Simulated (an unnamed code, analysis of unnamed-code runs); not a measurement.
## SnO2(010): segregation of F_O

Question: does neutral F_O prefer the (010) surface of SnO2 or the inside, and by how much? The same defect is put at one site in each of several layers from the top towards the middle of one slab. Model: a cell of 72 host atoms with 1 O taken out and 1 F put in.

Main program and level: unnamed code; plane-wave PAW DFT, PBEsol; a slab with vacuum, neutral defects.

## 1. The structure

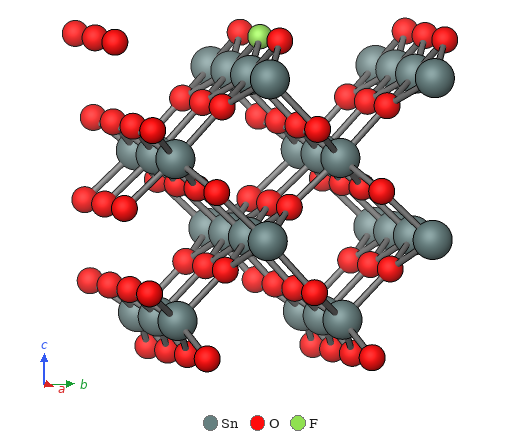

The cell as given, from the side, with the c axis up (tin teal, oxygen red, fluorine green). Bonds to atoms that aren't drawn are left out. Some periodic images of atoms are drawn too.

The cell holds 72 atoms: 24 Sn, 47 O and 1 F. Cell: a = 9.723 Å, b = 9.733 Å, c = 22.000 Å, α = 90.0°, β = 90.0°, γ = 90.0°. It derives from SnO2 (space group Pnnm), repeated 3×2×1. Vacuum lies along c. Nearest the centre at fractional (0.501, 0.571, 0.708): F46 at 0.00 Å, Sn28 at 2.01 Å, Sn4 at 2.01 Å, O35 at 2.55 Å, O45 at 3.10 Å, O21 at 3.10 Å, O70 at 3.24 Å, O22 at 3.24 Å.

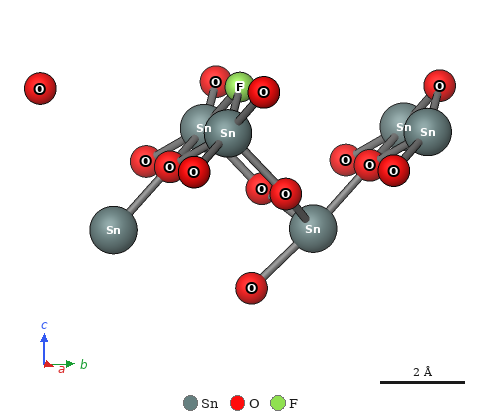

The atoms within 5 Å of the centre. Bonds to atoms that aren't drawn are left out.

Coordinates:

```xyz
72
Lattice="9.7227 0.0000 0.0000 0.0000 9.7332 0.0000 0.0000 0.0000 22.0000" Properties=species:S:1:pos:R:3
Sn    1.6251    2.5436    7.4667
Sn    3.2459    4.9136    9.8324
Sn    1.6255    2.4800   12.1674
Sn    3.2465    4.9765   14.5334
O     3.2457    1.4275    8.3239
O     1.6251    0.9765   10.7462
O     1.6254    3.9535    8.9316
O     3.2454    3.1269    6.4219
O     3.2461    1.5194   13.0677
O     1.6260    0.6942   15.5778
O     1.6257    3.8603   13.6766
O     3.2459    3.4099   11.2536
Sn    1.6245    7.4105    7.4666
Sn    3.2456    9.7799    9.8325
Sn    1.6254    7.3465   12.1679
Sn    3.2465    9.8438   14.5333
O     3.2453    6.2946    8.3241
O     1.6252    5.8431   10.7466
O     1.6252    8.8196    8.9321
O     3.2449    7.9939    6.4219
O     3.2460    6.3859   13.0683
O     1.6262    5.5598   15.5785
O     1.6258    8.7272   13.6766
O     3.2459    8.2763   11.2540
Sn    4.8659    2.5436    7.4666
Sn    6.4867    4.9137    9.8322
Sn    4.8666    2.4801   12.1674
Sn    6.4875    4.9764   14.5334
O     6.4865    1.4275    8.3238
O     4.8662    0.9764   10.7464
O     4.8662    3.9534    8.9316
O     6.4864    3.1270    6.4217
O     6.4871    1.5195   13.0678
O     4.8669    0.6949   15.5777
O     4.8667    3.8603   13.6764
O     6.4870    3.4097   11.2534
Sn    4.8655    7.4103    7.4667
Sn    6.4865    9.7799    9.8324
Sn    4.8664    7.3467   12.1680
Sn    6.4874    9.8438   14.5335
O     6.4864    6.2946    8.3239
O     4.8664    5.8431   10.7467
O     4.8660    8.8196    8.9319
O     6.4857    7.9937    6.4217
O     6.4870    6.3859   13.0683
F     4.8671    5.5597   15.5783
O     4.8667    8.7270   13.6771
O     6.4868    8.2764   11.2541
Sn    8.1068    2.5437    7.4665
Sn    9.7276    4.9135    9.8320
Sn    8.1075    2.4800   12.1674
Sn    9.7283    4.9765   14.5338
O     9.7274    1.4275    8.3236
O     8.1071    0.9766   10.7460
O     8.1071    3.9535    8.9314
O     9.7274    3.1279    6.4225
O     9.7279    1.5194   13.0678
O     8.1080    0.6946   15.5779
O     8.1077    3.8605   13.6764
O     9.7278    3.4097   11.2533
Sn    8.1064    7.4106    7.4663
Sn    9.7274    9.7798    9.8322
Sn    8.1073    7.3464   12.1679
Sn    9.7282    9.8434   14.5332
O     9.7271    6.2944    8.3235
O     8.1073    5.8430   10.7466
O     8.1068    8.8197    8.9318
O     9.7268    7.9950    6.4223
O     9.7278    6.3862   13.0689
O     8.1079    5.5596   15.5788
O     8.1074    8.7271   13.6769
O     9.7276    8.2763   11.2539
```

The cell's shortest repeat is 9.7 Å.

## 2. The clean slab

The slab is cut stoichiometric, symmetric and without a dipole, at the in-plane lattice of the database's bulk structure, and all its atoms relax. Miller indices refer to pymatgen's conventional standard cell, whose axes can be ordered otherwise than in the space-group symbol.

File slab/input.yaml:

```yaml
crystal:
  lattice:
    - [3.240898, 0.0, 0.0]
    - [0.0, 4.866582, 0.0]
    - [0.0, 0.0, 22.0]
  atoms:
    - { symbol: Sn, position: [0.5, 0.5, 0.3367726] }
    - { symbol: Sn, position: [1.0, 1.0, 0.4455909] }
    - { symbol: Sn, position: [0.5, 0.5, 0.5544091] }
    - { symbol: Sn, position: [1.0, 1.0, 0.6632274] }
    - { symbol: O, position: [1.0, 0.321042, 0.3820725] }
    - { symbol: O, position: [0.5, 0.178958, 0.4908908] }
    - { symbol: O, position: [0.5, 0.821042, 0.4002909] }
    - { symbol: O, position: [1.0, 0.678958, 0.2914726] }
    - { symbol: O, position: [1.0, 0.321042, 0.5997091] }
    - { symbol: O, position: [0.5, 0.178958, 0.7085274] }
    - { symbol: O, position: [0.5, 0.821042, 0.6179275] }
    - { symbol: O, position: [1.0, 0.678958, 0.5091092] }
basis:
  ecutwfc: 420
  xc_grid: 2
hamiltonian:
  xc: pbesol
  pseudopotentials: { kind: paw, paw: { folder: soft_1 }, xc_functional: pbe }
kpoints:
  mp_grid: { grid: [6, 4, 1] }
scf:
  occupations: { method: fermi_dirac, width: 0.01 }
  max_iter: 100
relax:
  f_tol: 0.01
  max_steps: 100
  random_displacement: { amplitude: 0.03, seed: 2272 }
output:
  forces: true
  eigenvalues: true
```

Started as:

```
$ dft run input.yaml --threads 32 --pin off --max-ram 84787MiB --backend cuda --events-out ev --progress --plain --runs-dir out --max-vram 78GiB
```

Numbers of over 12 decimals in the logs are rounded to 6 here.

Output:

```text
[...]
Engine: dft, aarch64-unknown-linux-gnu
[...]
Pseudopotential: Sn, paw, valence charge 14, recommended cutoff 420 eV (normal), soft_1/Sn.paw
Pseudopotential: O, paw, valence charge 6, recommended cutoff 420 eV (normal), soft_1/O.paw
Functional definition: PBEsol
[...]
Crystal: 12 atoms, lattice volume = 346.986 Å³
Basis set: ecut = 420 eV, 6775 PW (Γ), exchange–correlation on 48×72×300 points (8 copies of the dense FFT grid, shifted against one another)
Bands: 64, of which v1, the nominal top of the filled ones, is band 52 counted from 1 (51 counted from 0)
[...]
k-points: 14 of 24 (time reversal used)
[...]
Functional: x = pbesol(κ = 0.804, μ = 0.123457), c = pbesol(β = 0.046)
SCF iter   1: F=—  HF=-28295.005308 eV  |F-HF|=—  |Δ(HF+E_count)|=         —  Δρ=1.04e-1  dr2=4.18e1  ethr=3.10e-3  ⟨swp⟩=7.5  Hψ=4222  notcnv=0
[...]
SCF iter   2: F=—  HF=-28283.890488 eV  |F-HF|=—  |Δ(HF+E_count)|=   1.34e-1  Δρ=7.31e-3  dr2=1.64e-1  ethr=5.04e-4  ⟨swp⟩=2.4  Hψ=1233  notcnv=0  defer=91
[...]
SCF iter   7: F=-28283.853886 eV  HF=-28283.853882 eV  |F-HF|=3.67e-6  |Δ(HF+E_count)|=   1.16e-5  Δρ=6.66e-5  dr2=8.85e-6  ethr=7.00e-8  ⟨swp⟩=17.9  Hψ=4831  notcnv=0
SCF 2 converged in 7 iterations: F = -28283.853886 eV  dr2 = 8.85e-6
relax step   2: F+E_penalty+E_count = -28283.85388612 eV  Δ(F+E_penalty+E_count) = -5.037e-1 eV  max|allowed force component| = 7.478e-1 eV/Å  Δτ_max = 0.1874 Å  (7 SCF iters, dr2 threshold 1.00e-4 eV [...]
[...]
SCF 8 converged in 2 iterations: F = -28283.948246 eV  dr2 = 1.15e-8
[...]
SCF converged after 2 iterations
[...]
--- Forces (eV/Å), atoms counted from 1 ---
[...]
--- Band table (eV; the first three rows and the last of 14) ---
[...]
--- Relaxed structure (8 steps of the walk, 8 accepted, 0 SCFs on fresh bases) ---
[...]
```

Run time: 7.9 s. Hardware: 1 × NVIDIA GB200 with 32 threads of Arm Neoverse V2, shared host; peak memory 1.2 GiB; 30 s of CPU time.

Step by step:

```csv
step,energy less that of the first step (eV),largest force component (eV/Å)
1,0.0000,2.3612
2,-0.5037,0.7478
3,-0.5772,0.4489
4,-0.5904,0.0772
5,-0.5959,0.0636
6,-0.5978,0.0362
7,-0.5980,0.0035
8,-0.5980,0.0035
```

The atoms that moved most (Å, from the sites as typed, ahead of the random displacement, the mean shift of all atoms taken out):

```csv
atom,dx,dy,dz,length
O10,0.000,-0.161,-0.010,0.161
O8,0.000,-0.161,0.010,0.161
O11,0.000,-0.121,0.083,0.147
O5,0.000,-0.121,-0.083,0.146
Sn1,0.000,0.126,0.058,0.139
Sn4,0.000,0.126,-0.058,0.138
O6,0.000,0.122,-0.054,0.134
O12,0.000,0.122,0.054,0.134
```

With the common shift taken out, atoms move by up to 0.16 Å from the bulk-cut sites, and by up to 0.13 Å along the normal.

On a dense mesh the slab's energy differs by under 1 meV an atom, so the sampling is kept; the layers are compared at one sampling, where most of this error should cancel, which was not tested.

## 3. Does the supercell reconstruct?

The clean supercell is relaxed from displaced atoms, since a reconstruction that only the larger cell allows would otherwise be counted to the defect.

File pristine.relax/input.yaml:

```yaml
crystal:
  lattice:
    - [9.722694, 0.0, 0.0]
    - [0.0, 9.733164, 0.0]
    - [0.0, 0.0, 22.0]
  atoms:
    - { symbol: Sn, position: [0.16717771, 0.26136814, 0.33939498] }
    - { symbol: Sn, position: [0.33385194, 0.50481615, 0.44692798] }
    - { symbol: Sn, position: [0.16718346, 0.25481428, 0.55307581] }
    - { symbol: Sn, position: [0.3338241, 0.51136248, 0.66060881] }
[... 62 atom lines left out ...]
    - { symbol: O, position: [0.83385195, 0.90602957, 0.40604781] }
    - { symbol: O, position: [1.00050916, 0.82136023, 0.29191316] }
    - { symbol: O, position: [1.00051368, 0.65602404, 0.59395513] }
    - { symbol: O, position: [0.8338192, 0.57134428, 0.7080932] }
    - { symbol: O, position: [0.83384759, 0.89655105, 0.62170802] }
    - { symbol: O, position: [1.00051866, 0.85044848, 0.51157643] }
basis:
  ecutwfc: 420
  xc_grid: 2
hamiltonian:
  xc: pbesol
  pseudopotentials: { kind: paw, paw: { folder: soft_1 }, xc_functional: pbe }
kpoints:
  mp_grid: { grid: [2, 2, 1] }
scf:
  occupations: { method: fermi_dirac, width: 0.01 }
  max_iter: 80
output:
  forces: true
relax:
  f_tol: 0.015
  max_steps: 80
  random_displacement: { amplitude: 0.05, seed: 2281 }
```

Output:

```text
[...]
Crystal: 72 atoms, lattice volume = 2081.917 Å³
Basis set: ecut = 420 eV, 40601 PW (Γ), exchange–correlation on 144×144×300 points (8 copies of the dense FFT grid, shifted against one another)
Bands: 384, of which v1, the nominal top of the filled ones, is band 312 counted from 1 (311 counted from 0)
[...]
k-points: 4
[...]
relax step   1: F+E_penalty+E_count = -169702.38923316 eV  Δ(F+E_penalty+E_count) = +0.000e0 eV  max|allowed force component| = 2.084e0 eV/Å  Δτ_max = 0.0000 Å  (11 SCF iters, dr2 threshold 5.63e-6 eV [...]
[...]
SCF iter   2: F=—  HF=-169703.526478 eV  |F-HF|=—  |Δ(HF+E_count)|=   2.67e-1  Δρ=4.14e-3  dr2=2.99e-1  ethr=1.60e-4  ⟨swp⟩=3.0  Hψ=1939  notcnv=0  defer=264
[...]
SCF iter   7: F=-169703.460174 eV  HF=-169703.460179 eV  |F-HF|=5.79e-6  |Δ(HF+E_count)|=   5.27e-7  Δρ=5.00e-5  dr2=3.59e-5  ethr=1.60e-8  ⟨swp⟩=3.0  Hψ=5809  notcnv=0
SCF 2 converged in 7 iterations: F = -169703.460174 eV  dr2 = 3.59e-5
[...]
SCF 5 converged in 7 iterations: F = -169703.689433 eV  dr2 = 9.61e-8
[...]
relax step   5: F+E_penalty+E_count = -169703.68943270 eV  Δ(F+E_penalty+E_count) = -1.115e-3 eV  max|allowed force component| = 4.972e-3 eV/Å  Δτ_max = 0.0106 Å  (7 SCF iters, accepted)
SCF converged after 7 iterations
[...]
```

The job ended after 6.8 s (1 × NVIDIA GB200 with 32 threads; peak memory 1.5 GiB; 24 s of CPU time).

Atoms end at most 0.00 Å from the small cell's positions, so the small cell's structure is at least a local minimum.

## 4. The defect, layer by layer

Each layer's defect is relaxed from random displacements. Layer 1 is shown in full.

File layer1_M1.relax/input.yaml:

```yaml
crystal:
  lattice:
    - [9.722694, 0.0, 0.0]
    - [0.0, 9.733164, 0.0]
    - [0.0, 0.0, 22.0]
  atoms:
    - { symbol: Sn, position: [0.1671451, 0.26133005, 0.33939643] }
    - { symbol: Sn, position: [0.33384274, 0.5048318, 0.4469281] }
    - { symbol: Sn, position: [0.16718724, 0.25479805, 0.5530652] }
    - { symbol: Sn, position: [0.33390945, 0.51129576, 0.66061106] }
    - { symbol: O, position: [0.33382645, 0.14666599, 0.3783608] }
    - { symbol: O, position: [0.16714866, 0.10032787, 0.4884649] }
    - { symbol: O, position: [0.16717773, 0.40618518, 0.40597961] }
    - { symbol: O, position: [0.33380121, 0.32126128, 0.29190343] }
    - { symbol: O, position: [0.33387022, 0.15610669, 0.59398559] }
    - { symbol: O, position: [0.16723376, 0.07132635, 0.7080825] }
    - { symbol: O, position: [0.16720782, 0.3966116, 0.62166469] }
    - { symbol: O, position: [0.33384915, 0.3503355, 0.51152893] }
    - { symbol: Sn, position: [0.1670856, 0.76136909, 0.3393895] }
    - { symbol: Sn, position: [0.33381887, 1.00480341, 0.44693023] }
    - { symbol: Sn, position: [0.16717929, 0.75479561, 0.55308455] }
    - { symbol: Sn, position: [0.33390484, 1.01136982, 0.66060675] }
    - { symbol: O, position: [0.33378726, 0.64671874, 0.37836717] }
    - { symbol: O, position: [0.16715672, 0.60033353, 0.48848053] }
    - { symbol: O, position: [0.1671502, 0.90614029, 0.40600332] }
    - { symbol: O, position: [0.33374282, 0.82130281, 0.29190661] }
    - { symbol: O, position: [0.33385897, 0.65609731, 0.59401541] }
    - { symbol: O, position: [0.16725917, 0.57122512, 0.70811501] }
    - { symbol: O, position: [0.16721409, 0.8966443, 0.62166304] }
    - { symbol: O, position: [0.33384932, 0.85032235, 0.51154334] }
    - { symbol: Sn, position: [0.50047336, 0.26133185, 0.33939132] }
    - { symbol: Sn, position: [0.66717558, 0.50483643, 0.44691847] }
    - { symbol: Sn, position: [0.50053587, 0.25480898, 0.55306563] }
    - { symbol: Sn, position: [0.6672541, 0.51128573, 0.66060855] }
    - { symbol: O, position: [0.66714822, 0.14666615, 0.3783526] }
    - { symbol: O, position: [0.50049855, 0.1003144, 0.48847371] }
    - { symbol: O, position: [0.50049731, 0.40617371, 0.40597993] }
    - { symbol: O, position: [0.66713755, 0.32127353, 0.2918973] }
    - { symbol: O, position: [0.66721144, 0.15611222, 0.59398888] }
    - { symbol: O, position: [0.50057598, 0.07139329, 0.7080783] }
    - { symbol: O, position: [0.50054919, 0.39661646, 0.62165496] }
    - { symbol: O, position: [0.66720186, 0.35032213, 0.51151768] }
    - { symbol: Sn, position: [0.5004225, 0.76134682, 0.33939323] }
    - { symbol: Sn, position: [0.66715386, 1.0048057, 0.44692603] }
    - { symbol: Sn, position: [0.50052075, 0.75481236, 0.55309157] }
    - { symbol: Sn, position: [0.66724418, 1.01136995, 0.66061246] }
    - { symbol: O, position: [0.66714046, 0.64671274, 0.37835853] }
    - { symbol: O, position: [0.50051522, 0.60032407, 0.48848572] }
    - { symbol: O, position: [0.5004765, 0.90613587, 0.40599594] }
    - { symbol: O, position: [0.66706621, 0.82128863, 0.29189434] }
    - { symbol: O, position: [0.66719913, 0.65609704, 0.59401484] }
    - { symbol: F, position: [0.50059153, 0.57121181, 0.7081056] }
    - { symbol: O, position: [0.50055027, 0.89662209, 0.62168701] }
    - { symbol: O, position: [0.66718427, 0.85033302, 0.51154798] }
    - { symbol: Sn, position: [0.83380654, 0.26134676, 0.33938834] }
    - { symbol: Sn, position: [1.00050647, 0.50481569, 0.44690911] }
    - { symbol: Sn, position: [0.83386902, 0.25480174, 0.5530637] }
    - { symbol: Sn, position: [1.00057901, 0.5112973, 0.66062569] }
    - { symbol: O, position: [1.00048873, 0.14665961, 0.37834541] }
    - { symbol: O, position: [0.83383426, 0.10033608, 0.48845664] }
    - { symbol: O, position: [0.83382981, 0.40618817, 0.40597153] }
    - { symbol: O, position: [1.00048665, 0.32136193, 0.29193007] }
    - { symbol: O, position: [1.00053069, 0.15610177, 0.59399039] }
    - { symbol: O, position: [0.83392237, 0.07136298, 0.70808683] }
    - { symbol: O, position: [0.83389625, 0.39662944, 0.62165571] }
    - { symbol: O, position: [1.00052485, 0.35031427, 0.51151406] }
    - { symbol: Sn, position: [0.83375733, 0.76137865, 0.33937801] }
    - { symbol: Sn, position: [1.0004825, 1.00479486, 0.44691978] }
    - { symbol: Sn, position: [0.83385283, 0.7547839, 0.55308684] }
    - { symbol: Sn, position: [1.00056272, 1.01132799, 0.66060037] }
    - { symbol: O, position: [1.00045673, 0.64669925, 0.378339] }
    - { symbol: O, position: [0.83385781, 0.60031486, 0.48848071] }
    - { symbol: O, position: [0.83380235, 0.90614805, 0.40599148] }
    - { symbol: O, position: [1.00041868, 0.82142206, 0.29192386] }
    - { symbol: O, position: [1.00052572, 0.65613114, 0.59403978] }
    - { symbol: O, position: [0.83391181, 0.57119796, 0.70812516] }
    - { symbol: O, position: [0.83386399, 0.89663084, 0.62167882] }
    - { symbol: O, position: [1.00050373, 0.85031749, 0.51154194] }
basis:
  ecutwfc: 420
  xc_grid: 2
hamiltonian:
  xc: pbesol
  pseudopotentials: { kind: paw, paw: { folder: soft_1 }, xc_functional: pbe }
kpoints:
  mp_grid: { grid: [2, 2, 1] }
magnetization:
  spin_polarized: true
  initial_magnetization: 1
  spin_locking: { lock_magnetization: hard }
scf:
  occupations: { method: fermi_dirac, width: 0.01 }
  max_iter: 100
output:
  forces: true
relax:
  f_tol: 0.03
  max_steps: 90
  random_displacement: { amplitude: 0.05, seed: 2273 }
```

Output:

```text
[...]
Crystal: 72 atoms, lattice volume = 2081.917 Å³
Basis set: ecut = 420 eV, 40601 PW (Γ), exchange–correlation on 144×144×300 points (8 copies of the dense FFT grid, shifted against one another)
Bands: 385, of which v1, the nominal top of the filled ones, is band 313 counted from 1 (312 counted from 0)
[...]
k-points: 4
[...]
SCF iter  14: F=-169942.183417 eV  HF=-169942.183414 eV  |F-HF|=2.85e-6  |Δ(HF+E_count)|=   3.25e-7  Δρ=5.30e-6 (↑5.30e-6 ↓4.75e-6)  dr2=3.07e-6  dr2_m=4.15e-8  M=1.000 μB ∫|m|=1.041 μB  ethr=1.69e-9  [...]
SCF 1 converged in 14 iterations: F = -169942.183417 eV  dr2 = 3.07e-6
[...]
relax step   1: F+E_penalty+E_count = -169942.18341690 eV  Δ(F+E_penalty+E_count) = +0.000e0 eV  max|allowed force component| = 2.874e0 eV/Å  Δτ_max = 0.0000 Å  (14 SCF iters, dr2 threshold 2.25e-5 eV [...]
[...]
SCF 4 converged in 10 iterations: F = -169944.048466 eV  dr2 = 4.64e-8
[...]
SCF 5 converged in 7 iterations: F = -169944.119898 eV  dr2 = 5.44e-6
[...]
SCF 6 converged in 9 iterations: F = -169944.121698 eV  dr2 = 8.30e-9
relax step   6: F+E_penalty+E_count = -169944.12169753 eV  Δ(F+E_penalty+E_count) = -1.800e-3 eV  max|allowed force component| = 1.741e-2 eV/Å  Δτ_max = 0.0099 Å  (9 SCF iters, accepted)
SCF converged after 9 iterations
[...]
```

Wall time 16 s (1 × NVIDIA GB200 with 32 threads); peak memory 1.7 GiB; 81 s of CPU time.

Step by step:

```csv
step,energy less that of the first step (eV),largest force component (eV/Å)
1,0.0000,2.8741
2,-1.4473,1.0534
3,-1.8597,0.3004
4,-1.8650,0.4795
5,-1.9365,0.0541
6,-1.9383,0.0174
```

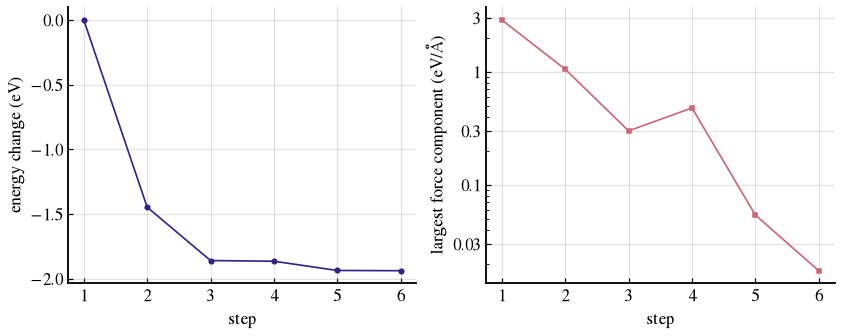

Energy and largest force along the relaxation.

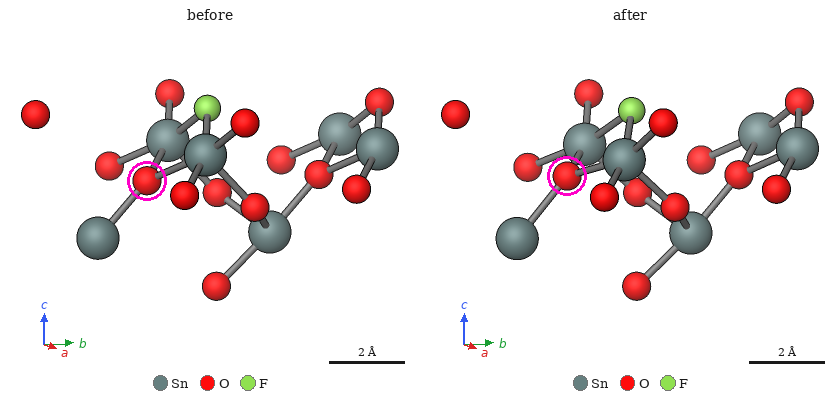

Before and after: the atoms that start within 5 Å of the centre. O35, which moves most, is ringed if it is among them. Bonds to atoms that aren't drawn are left out.

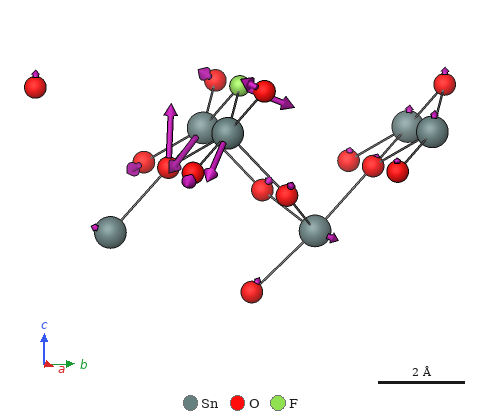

Displacements in the relaxation from the typed sites near the centre, exaggerated, the mean shift taken out; the longest in the cell stands for 0.14 Å. Bonds to atoms that aren't drawn are left out.

The atoms that moved most (Å, from the sites as typed, ahead of the random displacement, the mean shift of all atoms taken out):

```csv
atom,dx,dy,dz,length
O35,-0.001,0.006,0.143,0.144
Sn4,-0.084,-0.058,-0.098,0.142
Sn28,0.082,-0.059,-0.099,0.141
F46,-0.002,0.124,-0.049,0.134
O36,-0.014,0.044,0.072,0.085
O12,0.013,0.043,0.071,0.084
O11,-0.057,-0.023,-0.024,0.066
O59,0.056,-0.023,-0.024,0.065
```

Neighbours of F46 at the end:

```csv
atom,distance (Å)
Sn4,2.164
Sn28,2.165
O35,2.495
O21,3.011
O45,3.013
O22,3.213
O70,3.215
O47,3.560
```

All relaxations:

```csv
layer,depth (Å),moment (μB),outcome,structures computed,largest displacement from the input (Å),time
1,0.00,1,converged,6,0.14,16 s
2,1.90,1,converged,6,0.25,14 s
3,4.33,1,converged,6,0.18,13 s
```

The relaxation ends 27 meV an atom lower than the displaced start, with a largest force component of 0.017 eV/Å.

(Continued in part 2 of 2.)

[Logs are printed without paths, hosts, clocks, repeated set-up lines and the standing remarks that a program may print on its own settings, such as how far it seeks lower states.]

[Hosts, paths, dates, database ids (printed as entryN), source tags and the programs' standing remarks are cut or masked in the printed files.]

[Maps of the electrostatic potential energy from the unnamed code leave out the sawtooth potential of an applied field or a dipole correction, so their vacuum need not be flat.]
